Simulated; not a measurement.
System: P (space group P6/mmm).

Calculation: plane-wave DFT, scalar-relativistic PAW made under PBE with cores redone for the functional, no dispersion; the given relaxed cell is scaled uniformly, energy at zero smearing counts from the unscaled cell, pressure at the given Fermi-Dirac smearing is positive in compression. All runs: no spin polarisation.

```json
{"setting": "wave cutoff", "value": "420 eV"}
{"setting": "smearing width", "value": "0.1 eV"}
{"setting": "k mesh", "value": "9×9×14"}
```

V(given) differs: revPBE 14.55 Å³/atom, PBEsol 13.81 Å³/atom, RPBE 14.61 Å³/atom.

Describe the result: the energy change per atom against V/V(given), with one curve for each functional. The cases: revPBE; PBEsol; RPBE.

The fitted equilibrium volumes, smallest first, are PBEsol 13.80, revPBE 14.51, RPBE 14.56 Å³/atom. The fitted bulk moduli, smallest first, are RPBE 92, revPBE 93, PBEsol 109 GPa.

revPBE:
| V/V(given) | energy change per atom (meV) |
| --- | --- |
| 0.88 | 72.29 |
| 0.92 | 29.13 |
| 0.96 | 6.24 |
| 1.00 | 0.00 |
| 1.04 | 7.31 |
| 1.08 | 25.55 |
| 1.12 | 52.56 |

PBEsol:
| V/V(given) | energy change per atom (meV) |
| --- | --- |
| 0.88 | 81.20 |
| 0.92 | 33.64 |
| 0.96 | 7.67 |
| 1.00 | 0.00 |
| 1.04 | 7.49 |
| 1.08 | 27.39 |
| 1.12 | 57.38 |

RPBE:
| V/V(given) | energy change per atom (meV) |
| --- | --- |
| 0.88 | 71.51 |
| 0.92 | 28.76 |
| 0.96 | 6.13 |
| 1.00 | 0.00 |
| 1.04 | 7.27 |
| 1.08 | 25.35 |
| 1.12 | 52.07 |

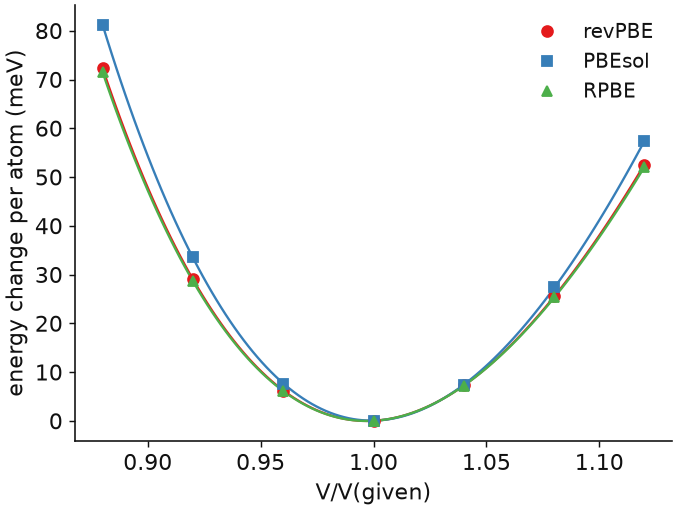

Wall times with 3 atoms in the input: RPBE equation of state (7 runs), 1.1 to 1.8 s each on 2 threads (processor not recorded); PBEsol equation of state (7 runs), 1.4 to 2.9 s each on 2 threads of Arm Neoverse V2; revPBE equation of state (7 runs), 1.8 to 3.3 s each on 2 threads of Arm Neoverse V1. Each time covers all that its run computed. Some hosts were shared, so the times are rough. The program was a development build.
